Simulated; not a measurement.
TaNO: geometry relaxation (part 1 of 2)

- system: TaNO (12 atoms in the cell)
- method: DFT, PBE, plane-wave PAW, default files, scalar-relativistic, no spin polarisation

It belongs to a series of runs on one base structure; here: z stretched by -2 %, ions relaxed.

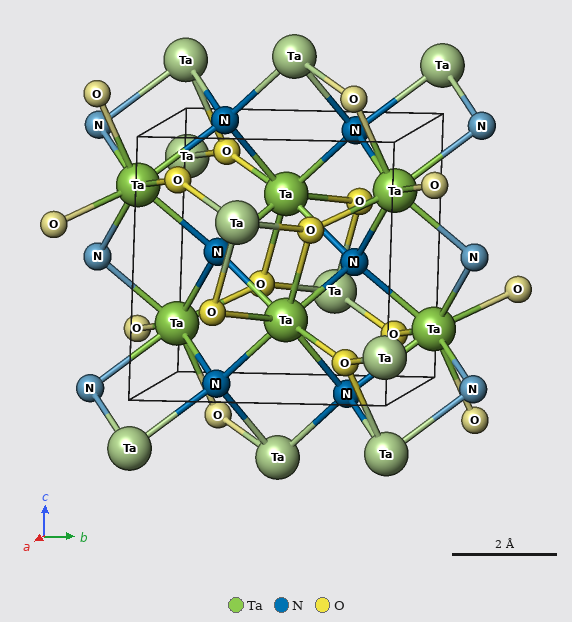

*The structure as given in the input (ball-and-stick view of the cell of the calculation, seen slightly off an axis; neighbours outside the cell are drawn fainter).*

Near neighbours in the crystal (not all of them lie inside the picture): Ta has 4 N at 2.04 to 2.15 Å and 3 O at 2.01 to 2.13 Å; N has 4 Ta at 2.04 to 2.15 Å; O has 3 Ta at 2.01 to 2.13 Å.

Results in brief:

- outcome: converged
- space group (tolerance 0.01 Å): P2₁/c (14)
- electrons treated: 96
- free energy: −43547.6880 eV
- Fermi energy: 14.761 eV
- gap on the k-point mesh: 1.92 eV
- pressure: 8.42 GPa
- final volume: 126.54 Å³
- field gradient V_zz (10²¹ V/m²): Ta 14.54, Ta 14.54, Ta 14.54, Ta 14.54, N 1.13, N 1.13, N 1.13, N 1.13 (the first 8 of 12 sites)
- largest force (length of the vector) at the end: 0.025 eV/Å
- final cell: a = 4.990 Å, b = 5.050 Å, c = 5.099 Å, α = 90.00°, β = 100.00°, γ = 90.00°
- hardware: 4 threads of Intel Xeon @ 2.50GHz (Skylake/Cascade Lake), 64 GiB of memory available, shared host
- wall time: 55 s (CPU time 3.4 min)
- peak memory: 0.96 GiB

Remarks:

The program warns: the field gradients leave out spin–orbit coupling; the SCF threshold is looser than advised for the printed stress. Spin–orbit coupling is left out, which matters for Ta.

Input:
```yaml
crystal:
  lattice:
    - [4.99, 0.0, 0.0]
    - [0.0, 5.05, 0.0]
    - [-0.88509, 0.0, 5.0216376]
  atoms:
    - { symbol: Ta, position: [0.2937587584, 0.0456425054, 0.2158613039] }
    - { symbol: Ta, position: [0.7062412416, 0.5456425054, 0.2841386961] }
    - { symbol: Ta, position: [0.7062412416, 0.9543574946, 0.7841386961] }
    - { symbol: Ta, position: [0.2937587584, 0.4543574946, 0.7158613039] }
    - { symbol: "N", position: [0.4428338356, 0.7558993651, 0.4797965817] }
    - { symbol: "N", position: [0.5571661644, 0.2558993651, 0.0202034183] }
    - { symbol: "N", position: [0.5571661644, 0.2441006349, 0.5202034183] }
    - { symbol: "N", position: [0.4428338356, 0.7441006349, 0.9797965817] }
    - { symbol: O, position: [0.0620946046, 0.3258170329, 0.3467165315] }
    - { symbol: O, position: [0.9379053954, 0.8258170329, 0.1532834685] }
    - { symbol: O, position: [0.9379053954, 0.6741829671, 0.6532834685] }
    - { symbol: O, position: [0.0620946046, 0.1741829671, 0.8467165315] }
kpoints:
  mp_grid: { grid: [6, 6, 6] }
scf:
  occupations: { method: fermi_dirac, width: 0.02 }
hamiltonian:
  xc: pbe
  pseudopotentials: { kind: paw }
output:
  forces: true
  stress: true
  populations: true
  efg:
    quadrupole_moments_barn: { Ta: 3.17, "N": 0.02044, O: -0.02558 }
    contact_densities: true
  write_density: true
  write_potential: true
  elf: true
  volumetric_format: npy
relax:
  f_tol: 0.02
  max_steps: 60
```

Launch command:
```bash
dft run input.yaml --threads 4 --pin off --max-ram 8192MiB --backend cpu --events-out ev --progress --plain --runs-dir out
```

Log:
```
Warning: output.stress: scf.convergence.dr2_threshold = 1e-7 eV (the SCF's general default) is looser than the 1.2e-9 eV advised for a printed stress (1e-10 eV for each atom of the cell: 12). What an SCF threshold leaves in a stress goes as its square root, and in the free energy as the threshold itself, and one threshold admits the most on a small cell: of the crystals measured, under no hybrid functional and no lock of the moments, on runs that ended without the residual-converged pass, on stresses that held no estimate of that error, the worst erred by over 100 MPa in a component at 1e-7 eV an atom and by under 5 at 1e-10. Every solve of this run answers to scf.convergence.dr2_threshold, and the tensor of one is reported: a single SCF on the reported geometry and on this run's grids (its basis.xc_grid and basis.ecutrho_ratio typed), with scf.convergence.dr2_threshold at 1.2e-9 eV or tighter, prints it and tightens no other solve. Else set scf.convergence.dr2_threshold to 1.2e-9 eV or tighter. The threshold is an SCF's pass mark: one that does not reach it within its budget of iterations ends unconverged, or closes short of it on a stop that the run arms, and scf.convergence.dr2_threshold's page says what that costs each kind of run
Ta: output.efg is read without spin–orbit coupling, which moves field gradients at and beside such atoms by some per cent and up to a factor of two; PAW files take it under magnetization.noncollinear and magnetization.spin_orbit
Engine: dft, x86_64-unknown-linux-gnu
Pseudopotentials: kind: paw
Pseudopotential: Ta, paw, valence charge 13, recommended cutoff 420 eV (normal), Ta.paw
Pseudopotential: N, paw, valence charge 5, recommended cutoff 420 eV (normal), N.paw
Pseudopotential: O, paw, valence charge 6, recommended cutoff 420 eV (normal), O.paw
Functional definition: PBE
  parameter kappa = 0.804
  parameter beta = 0.06672455060314922
  exchange = pbe_x(kappa = kappa, mu = beta*pi^2/3)
  correlation = pbe_c(beta = beta)
Crystal: 12 atoms, lattice volume = 126.543 Å³
Basis set: ecut = 420 eV, 2475 PW (Γ), exchange–correlation on 72×72×72 points (8 copies of the dense FFT grid, shifted against one another)
Bands: 60, of which v1, the nominal top of the filled ones, is band 48 counted from 1 (47 counted from 0)
Symmetry: 4 space group operations
Space group: P21/c (ITA 14), of the structure as read, at distance tolerance 5.0e-5 Å
k-points: 80 of 216
Non-local potential: Ta, projectors of the file, l = 0: 3, l = 1: 2, l = 2: 2, l = 3: 1
Non-local potential: N, projectors of the file, l = 0: 2, l = 1: 2, l = 2: 1
Non-local potential: O, projectors of the file, l = 0: 2, l = 1: 2, l = 2: 1
PAW form: soft (Blöchl's): semilocal exchange-correlation on the pseudo side does not see the compensation charge
PAW one-centre angular grid: Ta, 590 points (default); XC on 64 Gauss nodes
PAW one-centre angular grid: N, 110 points (default); XC on 64 Gauss nodes
PAW one-centre angular grid: O, 110 points (default); XC on 64 Gauss nodes
Initial density: superposition of atomic densities (neutral atoms: chi_scale 0, normalization atom), corrected by the library's trained network
Initial wavefunctions: pseudopotential atomic-orbital guess
Functional: x = pbe(κ = 0.804, μ = 0.2195149727645171), c = pbe(β = 0.06672455060314922)
SCF iter   1: F=—  HF=-43547.667602 eV  |F-HF|=—  |Δ(HF+E_count)|=         —  Δρ=4.35e-3  dr2=6.79e-3  ethr=1.77e-3  ⟨swp⟩=6.5  Hψ=18322  notcnv=0  defer=55
preconditioner: auto → Resta (q_TF=auto, 2.606 Å⁻¹)  ε∞=7.0  [insulator: Δε(μ)=1.937 eV  Ē_g=10.823 eV  σ=0.020 eV  W_gap=1.00  n_scr=34 (ndim 8)  ℏωp=26.4 eV  f_vac=0.012  D(μ)=0.00/eV (n_scr^D=0)  ε∞_Penn≈7.0]
SCF iter   2: F=—  HF=-43547.673536 eV  |F-HF|=—  |Δ(HF+E_count)|=   5.93e-3  Δρ=2.40e-3  dr2=1.89e-3  ethr=7.07e-6  ⟨swp⟩=2.0  Hψ=9800  notcnv=0  defer=450
SCF iter   3: F=—  HF=-43547.676944 eV  |F-HF|=—  |Δ(HF+E_count)|=   3.41e-3  Δρ=1.02e-3  dr2=8.44e-4  ethr=1.96e-6  ⟨swp⟩=2.0  Hψ=7404  notcnv=0  defer=450
SCF iter   4: F=—  HF=-43547.677091 eV  |F-HF|=—  |Δ(HF+E_count)|=   1.47e-4  Δρ=1.61e-4  dr2=2.29e-5  ethr=8.79e-7  ⟨swp⟩=2.0  Hψ=6829  notcnv=0  defer=450
iter 5 did not close the SCF: its close was put off for the readings that it lacked (scf_convergence_deferred on its scf_iter line)
SCF iter   5: F=-43547.677101 eV  HF=-43547.677104 eV  |F-HF|=2.85e-6  |Δ(HF+E_count)|=   1.30e-5  Δρ=6.61e-5  dr2=4.62e-6  ethr=2.38e-8  ⟨swp⟩=2.0  Hψ=6910  notcnv=0  defer=450
SCF iter   6: F=-43547.677103 eV  HF=-43547.677104 eV  |F-HF|=5.73e-7  |Δ(HF+E_count)|=   8.84e-8  Δρ=2.62e-5  dr2=8.58e-7  ethr=4.81e-9  ⟨swp⟩=8.0  Hψ=34169  notcnv=0
SCF 1 converged in 6 iterations: F = -43547.677103 eV  dr2 = 8.58e-7
  greatest PAW one-centre occupation: 0.999 electrons in one spin orbital (limit 2), on the Ta atom at site 3 (counted from 0), in its partial waves of l = 0
relax step   1: F+E_penalty+E_count = -43547.67710335 eV  Δ(F+E_penalty+E_count) = +0.000e0 eV  max|allowed force component| = 1.053e-1 eV/Å  Δτ_max = 0.0000 Å  (6 SCF iters, dr2 threshold 1.00e-5 eV, accepted)
Initial density: handed on by an earlier stage of this run
Initial wavefunctions: those handed on with the density
iter 1 solved again at ethr=1.43e-6 eV; its pass at ethr=3.10e-3 eV (dr2=1.37e-3 eV) is discarded
SCF iter   1: F=—  HF=-43547.683281 eV  |F-HF|=—  |Δ(HF+E_count)|=         —  Δρ=1.34e-3  dr2=1.46e-3  ethr=1.43e-6  ⟨swp⟩=2.0  Hψ=14157  notcnv=0  defer=444
preconditioner: auto → Resta (q_TF=auto, 2.606 Å⁻¹)  ε∞=7.0  [insulator: Δε(μ)=1.923 eV  Ē_g=10.826 eV  σ=0.020 eV  W_gap=1.00  n_scr=34 (ndim 8)  ℏωp=26.4 eV  f_vac=0.011  D(μ)=0.00/eV (n_scr^D=0)  ε∞_Penn≈7.0]
SCF iter   2: F=—  HF=-43547.683074 eV  |F-HF|=—  |Δ(HF+E_count)|=   2.07e-4  Δρ=7.41e-4  dr2=4.70e-4  ethr=1.43e-6  ⟨swp⟩=2.1  Hψ=6503  notcnv=0  defer=444
SCF iter   3: F=—  HF=-43547.683101 eV  |F-HF|=—  |Δ(HF+E_count)|=   2.74e-5  Δρ=2.64e-4  dr2=7.98e-5  ethr=4.90e-7  ⟨swp⟩=2.0  Hψ=6578  notcnv=0  defer=444
SCF iter   4: F=—  HF=-43547.683088 eV  |F-HF|=—  |Δ(HF+E_count)|=   1.34e-5  Δρ=6.22e-5  dr2=3.37e-6  ethr=8.31e-8  ⟨swp⟩=2.0  Hψ=6660  notcnv=0  defer=444
SCF iter   5: F=—  HF=-43547.683089 eV  |F-HF|=—  |Δ(HF+E_count)|=   1.10e-6  Δρ=2.48e-5  dr2=7.47e-7  ethr=7.22e-10  ⟨swp⟩=10.0  Hψ=34373  notcnv=0
SCF iter   6: F=-43547.683089 eV  HF=-43547.683089 eV  |F-HF|=2.39e-8  |Δ(HF+E_count)|=   6.92e-8  Δρ=7.79e-6  dr2=5.82e-8  ethr=7.22e-10  ⟨swp⟩=9.2  Hψ=31085  notcnv=0
SCF 2 converged in 6 iterations: F = -43547.683089 eV  dr2 = 5.82e-8
relax step   2: F+E_penalty+E_count = -43547.68308861 eV  Δ(F+E_penalty+E_count) = -5.985e-3 eV  max|allowed force component| = 6.193e-2 eV/Å  Δτ_max = 0.0152 Å  (6 SCF iters, dr2 threshold 6.93e-7 eV, accepted)
SCF iter   1: F=—  HF=-43547.686726 eV  |F-HF|=—  |Δ(HF+E_count)|=         —  Δρ=1.64e-3  dr2=1.83e-3  ethr=2.84e-5  ⟨swp⟩=3.4  Hψ=9796  notcnv=0  defer=448
preconditioner: auto → Resta (q_TF=auto, 2.606 Å⁻¹)  ε∞=7.0  [insulator: Δε(μ)=1.916 eV  Ē_g=10.822 eV  σ=0.020 eV  W_gap=1.00  n_scr=34 (ndim 8)  ℏωp=26.4 eV  f_vac=0.011  D(μ)=0.00/eV (n_scr^D=0)  ε∞_Penn≈7.0]
SCF iter   2: F=—  HF=-43547.686585 eV  |F-HF|=—  |Δ(HF+E_count)|=   1.41e-4  Δρ=9.25e-4  dr2=6.51e-4  ethr=1.91e-6  ⟨swp⟩=1.4  Hψ=5578  notcnv=0  defer=448
SCF iter   3: F=—  HF=-43547.686560 eV  |F-HF|=—  |Δ(HF+E_count)|=   2.49e-5  Δρ=2.46e-4  dr2=6.04e-5  ethr=6.78e-7  ⟨swp⟩=2.0  Hψ=6542  notcnv=0  defer=448
SCF iter   4: F=—  HF=-43547.686547 eV  |F-HF|=—  |Δ(HF+E_count)|=   1.25e-5  Δρ=7.70e-5  dr2=4.82e-6  ethr=6.29e-8  ⟨swp⟩=2.0  Hψ=6892  notcnv=0  defer=448
SCF iter   5: F=—  HF=-43547.686549 eV  |F-HF|=—  |Δ(HF+E_count)|=   1.77e-6  Δρ=1.66e-5  dr2=3.18e-7  ethr=5.02e-9  ⟨swp⟩=2.0  Hψ=6150  notcnv=0  defer=448
SCF iter   6: F=-43547.686549 eV  HF=-43547.686549 eV  |F-HF|=2.21e-8  |Δ(HF+E_count)|=   2.40e-7  Δρ=4.88e-6  dr2=2.79e-8  ethr=1.04e-10  ⟨swp⟩=9.0  Hψ=30812  notcnv=0
SCF 3 converged in 6 iterations: F = -43547.686549 eV  dr2 = 2.79e-8
relax step   3: F+E_penalty+E_count = -43547.68654930 eV  Δ(F+E_penalty+E_count) = -3.461e-3 eV  max|allowed force component| = 6.761e-2 eV/Å  Δτ_max = 0.0222 Å  (6 SCF iters, accepted)
SCF iter   1: F=—  HF=-43547.687838 eV  |F-HF|=—  |Δ(HF+E_count)|=         —  Δρ=9.44e-4  dr2=7.74e-4  ethr=4.30e-6  ⟨swp⟩=3.9  Hψ=11035  notcnv=0  defer=447
preconditioner: auto → Resta (q_TF=auto, 2.606 Å⁻¹)  ε∞=7.0  [insulator: Δε(μ)=1.915 eV  Ē_g=10.816 eV  σ=0.020 eV  W_gap=1.00  n_scr=34 (ndim 8)  ℏωp=26.4 eV  f_vac=0.011  D(μ)=0.00/eV (n_scr^D=0)  ε∞_Penn≈7.0]
SCF iter   2: F=—  HF=-43547.687665 eV  |F-HF|=—  |Δ(HF+E_count)|=   1.73e-4  Δρ=5.32e-4  dr2=2.63e-4  ethr=8.06e-7  ⟨swp⟩=1.0  Hψ=5520  notcnv=0  defer=447
SCF iter   3: F=—  HF=-43547.687625 eV  |F-HF|=—  |Δ(HF+E_count)|=   3.92e-5  Δρ=1.83e-4  dr2=3.32e-5  ethr=2.73e-7  ⟨swp⟩=2.0  Hψ=6593  notcnv=0  defer=447
SCF iter   4: F=—  HF=-43547.687620 eV  |F-HF|=—  |Δ(HF+E_count)|=   5.08e-6  Δρ=4.87e-5  dr2=1.90e-6  ethr=3.46e-8  ⟨swp⟩=2.0  Hψ=6913  notcnv=0  defer=447
SCF iter   5: F=-43547.687621 eV  HF=-43547.687621 eV  |F-HF|=2.84e-8  |Δ(HF+E_count)|=   6.39e-7  Δρ=1.09e-5  dr2=1.61e-7  ethr=1.65e-9  ⟨swp⟩=9.1  Hψ=32428  notcnv=0
SCF 4 converged in 5 iterations: F = -43547.687621 eV  dr2 = 1.61e-7
relax step   4: F+E_penalty+E_count = -43547.68762087 eV  Δ(F+E_penalty+E_count) = -1.072e-3 eV  max|allowed force component| = 4.824e-2 eV/Å  Δτ_max = 0.0098 Å  (5 SCF iters, dr2 threshold 1.58e-6 eV, accepted)
SCF iter   1: F=—  HF=-43547.688165 eV  |F-HF|=—  |Δ(HF+E_count)|=         —  Δρ=5.80e-4  dr2=2.71e-4  ethr=1.47e-6  ⟨swp⟩=3.5  Hψ=13030  notcnv=0  defer=446
preconditioner: auto → Resta (q_TF=auto, 2.606 Å⁻¹)  ε∞=7.0  [insulator: Δε(μ)=1.916 eV  Ē_g=10.814 eV  σ=0.020 eV  W_gap=1.00  n_scr=34 (ndim 8)  ℏωp=26.4 eV  f_vac=0.010  D(μ)=0.00/eV (n_scr^D=0)  ε∞_Penn≈7.0]
SCF iter   2: F=—  HF=-43547.688049 eV  |F-HF|=—  |Δ(HF+E_count)|=   1.16e-4  Δρ=3.04e-4  dr2=6.91e-5  ethr=2.82e-7  ⟨swp⟩=1.0  Hψ=5520  notcnv=0  defer=446
SCF iter   3: F=—  HF=-43547.688037 eV  |F-HF|=—  |Δ(HF+E_count)|=   1.20e-5  Δρ=1.23e-4  dr2=1.54e-5  ethr=7.20e-8  ⟨swp⟩=2.0  Hψ=6906  notcnv=0  defer=446
SCF iter   4: F=-43547.688035 eV  HF=-43547.688035 eV  |F-HF|=2.99e-8  |Δ(HF+E_count)|=   2.68e-6  Δρ=2.59e-5  dr2=4.65e-7  ethr=1.23e-9  ⟨swp⟩=8.2  Hψ=35699  notcnv=0
SCF 5 converged in 4 iterations: F = -43547.688035 eV  dr2 = 4.65e-7
relax step   5: F+E_penalty+E_count = -43547.68803464 eV  Δ(F+E_penalty+E_count) = -4.138e-4 eV  max|allowed force component| = 1.818e-2 eV/Å  Δτ_max = 0.0032 Å  (4 SCF iters, dr2 threshold 1.18e-6 eV, accepted)
iter 1 solved again at ethr=4.86e-10 eV; its pass at ethr=3.10e-3 eV (dr2=4.67e-7 eV) is discarded
SCF iter   1: F=—  HF=-43547.688098 eV  |F-HF|=—  |Δ(HF+E_count)|=         —  Δρ=2.60e-5  dr2=4.67e-7  ethr=4.86e-10  ⟨swp⟩=1.0  Hψ=11680  notcnv=0  defer=446
preconditioner: auto → Resta (q_TF=auto, 2.606 Å⁻¹)  ε∞=7.0  [insulator: Δε(μ)=1.915 eV  Ē_g=10.813 eV  σ=0.020 eV  W_gap=1.00  n_scr=34 (ndim 8)  ℏωp=26.4 eV  f_vac=0.010  D(μ)=0.00/eV (n_scr^D=0)  ε∞_Penn≈7.0]
SCF iter   2: F=—  HF=-43547.688035 eV  |F-HF|=—  |Δ(HF+E_count)|=   6.30e-5  Δρ=1.49e-5  dr2=1.61e-7  ethr=4.86e-10  ⟨swp⟩=2.1  Hψ=7506  notcnv=0  defer=446
SCF iter   3: F=-43547.688035 eV  HF=-43547.688035 eV  |F-HF|=1.13e-8  |Δ(HF+E_count)|=   6.41e-8  Δρ=4.58e-6  dr2=2.17e-8  ethr=1.04e-10  ⟨swp⟩=8.0  Hψ=28997  notcnv=0
SCF 6 converged in 3 iterations: F = -43547.688035 eV  dr2 = 2.17e-8
relax step   6: F+E_penalty+E_count = -43547.68803471 eV  Δ(F+E_penalty+E_count) = -7.258e-8 eV  max|allowed force component| = 1.805e-2 eV/Å  Δτ_max = 0.0000 Å  (3 SCF iters, accepted)
```

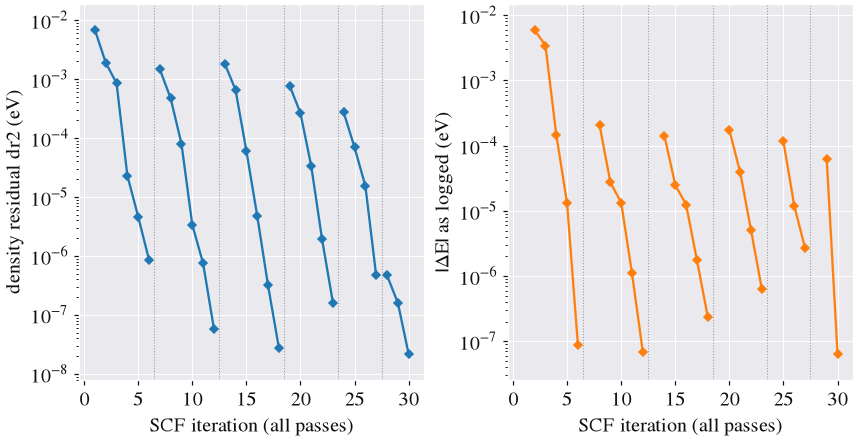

*Convergence of the self-consistent field: density residual dr2 and size of the energy change against the SCF iteration. The dotted lines part the SCF passes of the relaxation: geometry steps, rejected trials and re-solves on a re-selected basis.*

The 6 passes take 3 to 6 iterations each, 30 in all.

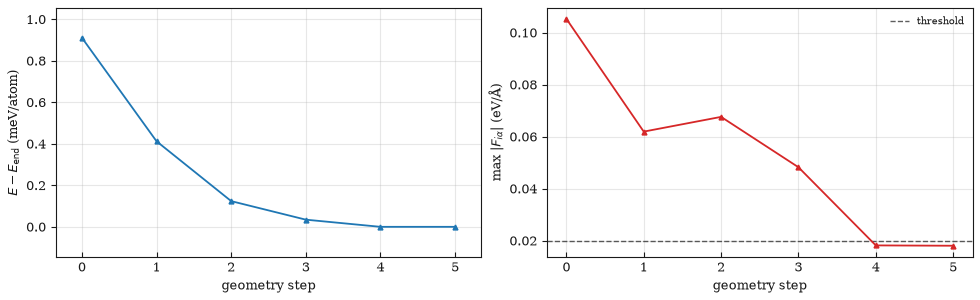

*Progress of the relaxation, step by step (the first geometry is step 0 here and step 1 in the log).*

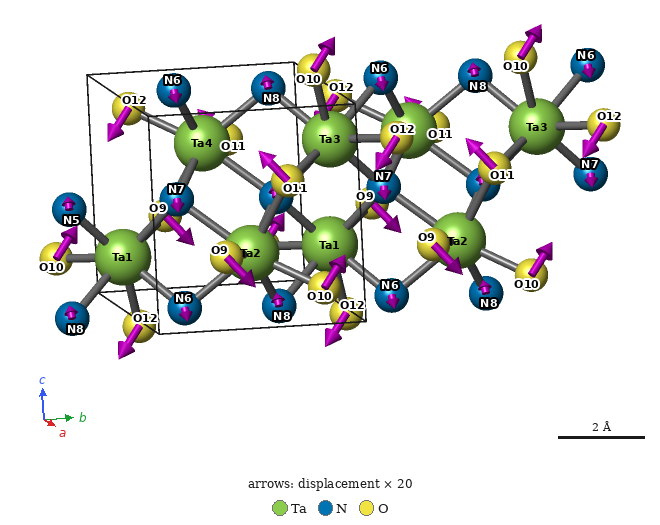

*The starting structure with the displacements as pink arrows, magnified 20 times (ball-and-stick view of the cell of the calculation, repeated 1 × 2 × 1, with bonded neighbours outside it, seen slightly off an axis).*

The energy falls by 0.9 meV per atom in 5 geometry steps. Largest force component: 0.11 eV/Å at the start, 0.018 eV/Å at the end. The largest moves, 0.049 Å, are those of O9, O10, O11 and O12. By element the largest moves are O 0.049 Å, N 0.017 Å, Ta 0.004 Å. The cell doesn't change. Among the contacts that change: Ta1–N8 2.152 → 2.138 Å, Ta1–N6 2.075 → 2.088 Å, Ta1–O12 2.132 → 2.144 Å, Ta1–O10 2.071 → 2.063 Å. The space group stays P2_1/c (No. 14). (Atoms are counted from 1 in the order of the input.)

```
NSCF: frozen V_eff on 80 k-points
the band table was solved once a step of the walk had ended and its energy, with any forces and stress, was formed, with the checks that follow a solve (23220 applications of the Hamiltonian). They found nothing against the state; the energy, forces and stress were not computed again (output.eigenvalues in the input reference)
SCF converged after 3 iterations
Free energy (F): -43547.688035 eV
Harris-Foulkes:  -43547.688035 eV  (|F-HF|=1.13e-8)
Internal energy: -43547.688035 eV  (E = F + TS)
E sigma→0 (E₀):  -43547.688035 eV
Fermi energy:    14.760866 eV
--- Per-component energies (eV) ---
  E_band       = -458.028049
  E_kinetic    = 2693.542291
  E_local      = -4480.939562  (includes V_loc(G=0)·N_el)
  E_nonlocal   = 431.657361
  E_hartree    = 1536.476217
  E_xc         = -1412.363627
  E_vxc        = -1502.472383  (∫ρ·V_xc dr)
  E_paw        = -34729.123771  (= ΣΔE_a)
  E_vpaw       = -672.781638  (= ΣTr[D̂ρ^β])
  E_aug_tail   = 0.011041  (compensation charges beyond the density's cutoff)
  E_ewald      = -7586.947984
  E_smearing   = -0.000000  (= −TS)
  E_closure    = -0.000000  (closes the sum)
  Σ components = -43547.688035   (vs F -43547.688035, Δ=0.00e0)
--- Forces (eV/Å), atoms counted from 1 ---
  atom   1  Ta     0.01804909    -0.01499918    -0.00908363
  atom   2  Ta    -0.01804909    -0.01499918     0.00908363
  atom   3  Ta    -0.01804909     0.01499918     0.00908363
  atom   4  Ta     0.01804909     0.01499918    -0.00908363
  atom   5  N      0.00209103    -0.00443142    -0.00804823
  atom   6  N     -0.00209103    -0.00443142     0.00804823
  atom   7  N     -0.00209103     0.00443142     0.00804823
  atom   8  N      0.00209103     0.00443142    -0.00804823
  atom   9  O     -0.01300524     0.01063501     0.00495094
  atom  10  O      0.01300524     0.01063501    -0.00495094
  atom  11  O      0.01300524    -0.01063501    -0.00495094
  atom  12  O     -0.01300524    -0.01063501     0.00495094
  max |Σ_I F_I| component: 3.47e-18 eV/Å
--- Stress (GPa, compression-positive) ---
        5.786152      -0.000000      -0.338519
       -0.000000       6.731134       0.000000
       -0.338520       0.000000      12.747528
  P = ⅓ Tr σ = 8.4216 GPa (84.216 kbar)
```
